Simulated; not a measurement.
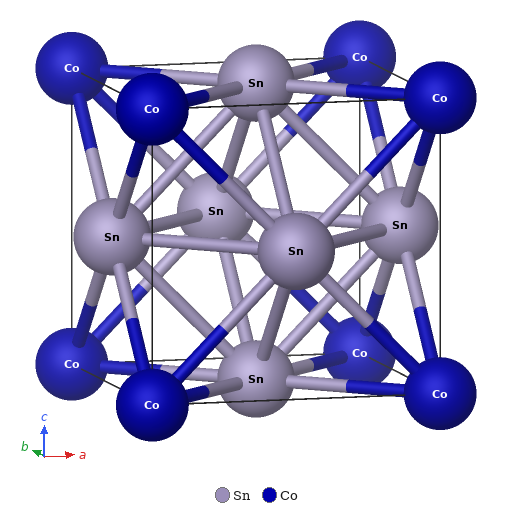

System: CoSn₃, space group Pm-3m (No. 221) (cell built by us, not taken from a database). The picture shows the conventional cell.

Starting cell:
```
Sn Co
1.0
     4.49357    0.00000    0.00000
     0.00000    4.49357    0.00000
     0.00000    0.00000    4.49357
Sn Co
3 1
Direct
  0.00000 0.50000 0.50000
  0.50000 0.00000 0.50000
  0.50000 0.50000 0.00000
  0.00000 0.00000 0.00000
```

Method: fixed-spin-moment curve at fixed atoms: the total collinear moment of the cell is held, energies count from the lowest point of the curve, pressure is positive in compression; plane-wave DFT of a periodic cell. Level: r2SCAN, collinear spin.

```csv
setting,value
cell charge,0 e
exact exchange fraction,0
potentials,PAW default
wave cutoff,500 eV
k mesh,10x10x10
k shift,none
occupation rule,Gaussian
occupation width,0.1 eV
```

Predict the energy above the lowest and pressure against held cell moment. The held cell moment takes the values 0.00, 0.38, 0.75, 2.25, 2.62, 3.00 μB.

The energy above the lowest is 143 meV/atom at held cell moment 0.00 μB and 38 meV/atom at 3.00 μB; the lowest computed point is at held cell moment 2.25 μB (0 meV/atom), and no other minimum shows among the points. The pressure rises from −3.791 GPa at held cell moment 0.00 μB to 1.218 GPa at 3.00 μB, and changes sign near 2.0 μB.

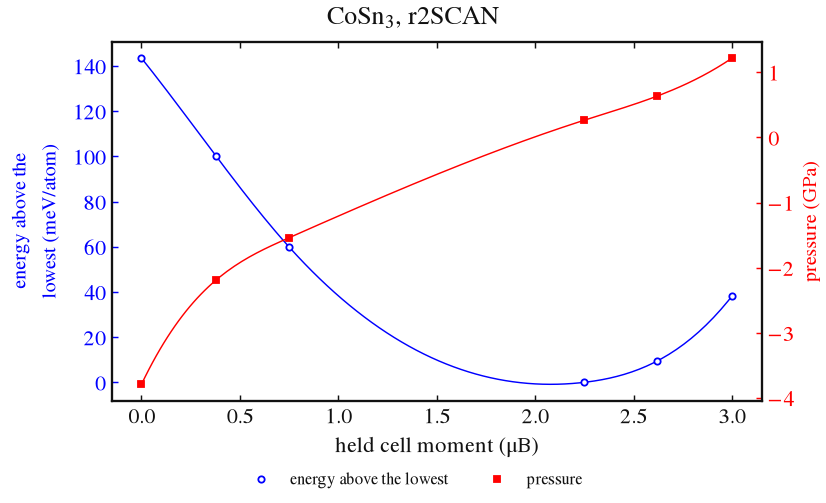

Keep in mind: one run started without moments; not tested for a lower state.

Run times: 6 timed runs behind this (r2SCAN single point; inputs of 4 atoms) took 57 s to 3 min of wall time each (median 2.4 min), on one thread of Intel Xeon at 2.5 GHz (Skylake/Cascade Lake). Launch command: `dft run input.yaml --threads 1 --pin off --max-ram 2560MiB --backend cpu --events-out ev --progress --plain --runs-dir out`. The hosts were shared, and the program was a development build.
